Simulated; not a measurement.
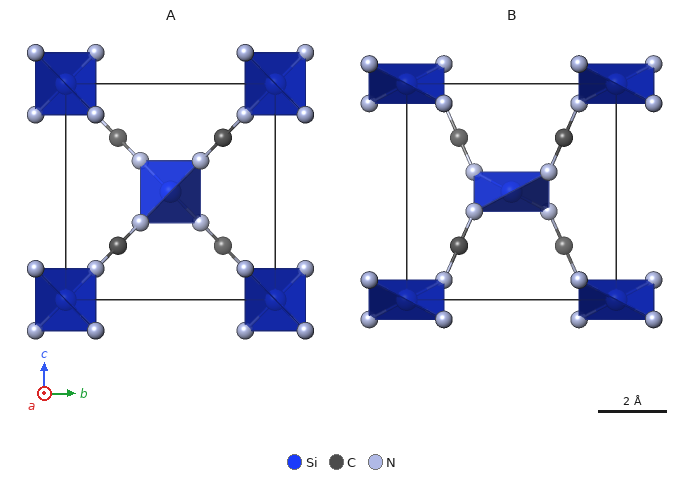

Two geometries of a crystal of SiC2N4 (a generated structure, set up in P4_2/nnm), drawn at one scale. One is the start of a relaxation, the other its converged end. The picture is a polyhedral view of the cell of the calculation, seen along the a axis.

Theory: DFT, PBE, plane-wave PAW, default files, scalar-relativistic, frozen cores. (plane-wave cutoff 420 eV; k-point mesh 5 × 5 × 5; occupations fermi dirac; smearing width 0.02 eV; no spin polarisation; potentials kind: paw, frozen_core: stored; atoms relaxed in a fixed cell; force threshold 0.02 eV/Å; at most 60 steps)

Which one is relaxed?

Structure B is the relaxed one. Over 12 accepted moves (13 points after the start) the energy falls by 1.566 eV per cell of the calculation. The largest force component goes from 0.36 to 0.0024 eV/Å. 1 step only repeated the SCF at the same geometry. The largest moves, 0.45 Å, are those of N atoms. Si and C stay in place. The lattice vectors keep their values. Near-neighbour distances that change, for instance: N–Si 1.551 → 1.660 Å, C–N 1.155 → 1.193 Å. Bond angles that change, for instance: Si–N–C 180.0° → 142.5°, N–Si–N 107.9° → 139.0°, N–Si–N 110.3° → 97.1°. The space group stays P4_2/nnm (No. 134). Cost: 56 s on 4 threads of Intel(R) Xeon(R) Platinum 8259CL CPU @ 2.50GHz (Skylake/Cascade Lake) (shared host), peak memory 0.78 GiB.
